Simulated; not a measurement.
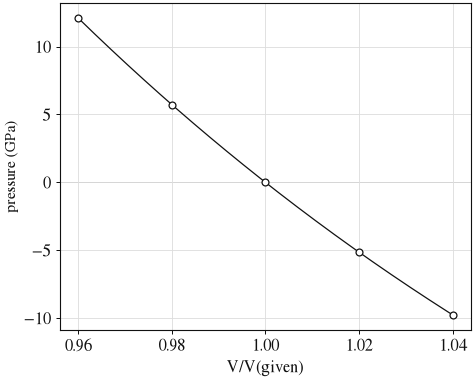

The plot gives the computed pressure against V/V(given) for FeN, space group F-43m (No. 216) (cell built by us, not taken from a database).

The given structure:
```cif
data_structure
_symmetry_space_group_name_H-M 'P 1'
_symmetry_Int_Tables_number 1
_cell_length_a 2.9864
_cell_length_b 2.9864
_cell_length_c 2.9864
_cell_angle_alpha 60.000
_cell_angle_beta 60.000
_cell_angle_gamma 60.000
_cell_volume 18.83
loop_
_atom_site_label
_atom_site_type_symbol
_atom_site_fract_x
_atom_site_fract_y
_atom_site_fract_z
_atom_site_occupancy
Fe1 Fe 0.00000 0.00000 0.00000 1
N1 N 0.25000 0.25000 0.25000 1
```

Method: periodic Kohn-Sham DFT of a crystal at fixed atoms, scaled to the stated factor times the given cell; pressure positive in compression. Level: PBE, collinear spin. The state reached is without moments.

- method: frozen-core PAW
- relativity: scalar
- k mesh: 13×13×13
- occupations: Fermi–Dirac
- smearing width: 0.05 eV
- wave cutoff: 420 eV
- PAW set: soft_2

V(given) is 9.42 Å³/atom.

### How does the pressure vary with V/V(given)?

It falls from 12.1 GPa at V/V(given) 0.96 to −9.8 GPa at 1.04, and changes sign near 1.00.

### What does the calculation give for the volume at zero pressure from a fit of the pressures?

9.42 Å³/atom.

Caveats: the moment on Fe can depend on the start.

Run times: 5 timed runs behind this (inputs of 2 atoms) needed 11 to 30 s of wall time each (median 13 s), on one thread of Arm Neoverse V1. Launch command: `dft run input.yaml --threads 1 --pin off --max-ram 3072MiB --backend cpu --events-out ev --progress --plain --runs-dir out`. The hosts were shared, so the times are rough. The program was a development build.
